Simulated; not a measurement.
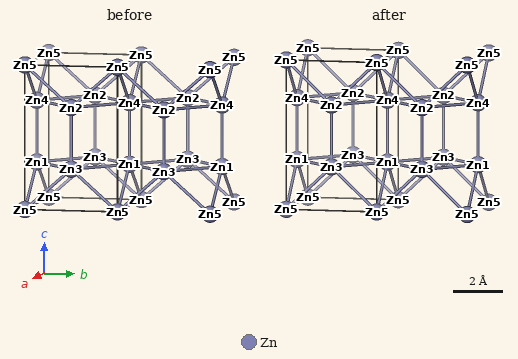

The structure of crystalline Zn (built on the K_65 type) before (left) and after (right) a relaxation, at one scale.

Style: ball-and-stick. Shown: the cell of the calculation, repeated 1 × 2 × 1 with one cell outlined, slightly off an axis.

Case: K type (Cmmm, No. 65).

Level of theory: DFT PBE, scalar-relativistic, plane waves, PAW.

Input file:
```yaml
crystal:
  lattice:
    - [2.6428611172, -2.8361301746, 0.0]
    - [2.6428611172, 2.8361301746, 0.0]
    - [0.0, 0.0, 6.0042845176]
  atoms:
    - { symbol: Zn, position: [0.5, 0.0, 0.2869290579] }
    - { symbol: Zn, position: [0.0, 0.5, 0.7130709421] }
    - { symbol: Zn, position: [0.0, 0.5, 0.2869290579] }
    - { symbol: Zn, position: [0.5, 0.0, 0.7130709421] }
    - { symbol: Zn, position: [0.0, 0.0, 0.0] }
basis:
  ecutwfc: 420
kpoints:
  mp_grid: { grid: [10, 10, 6] }
hamiltonian:
  xc: pbe
scf:
  occupations: { method: gaussian, width: 0.1 }
output:
  forces: true
  stress: true
  eigenvalues: true
relax:
  adjacent_minimum: "off"
  f_tol: 0.01
  max_steps: 80
  cell: { stress_tol: 0.05 }
```

> Describe what moved and what it gained.

The largest moves relative to the cell, 0.037 Å, are those of Zn1, Zn2, Zn3 and Zn4. Zn1 goes along +c. The volume changes by −0.3 %, with a = b 3.877 → 3.804 Å (−1.9 %), c 6.004 → 6.202 Å (+3.3 %), γ 94.0° → 91.6°. Among the contacts that change: Zn1–Zn3 2.836 → 2.728 Å, Zn1–Zn5 2.593 → 2.630 Å, Zn1–Zn4 2.559 → 2.568 Å, Zn1–Zn3 (another image) 2.643 → 2.651 Å. The space group stays Cmmm (No. 65). The energy falls by 36.9 meV per cell of the calculation in 3 accepted moves (5 points after the start). The largest force component goes from 0.086 to 0.00048 eV/Å. Pressure: 0.30 GPa at the start and −0.01 GPa at the end. The line search rejected the trial step at point 2 of the run, counted from 0. The SCF was repeated once at an unchanged geometry on a basis and grid sized afresh for the cell, which shifted the energy by 0.1 meV per cell of the calculation at most.

Cost: the PBE cell relaxation behind this (5 atoms in its input) took 2.7 min of wall time on one thread (processor not recorded). The program was a development build.
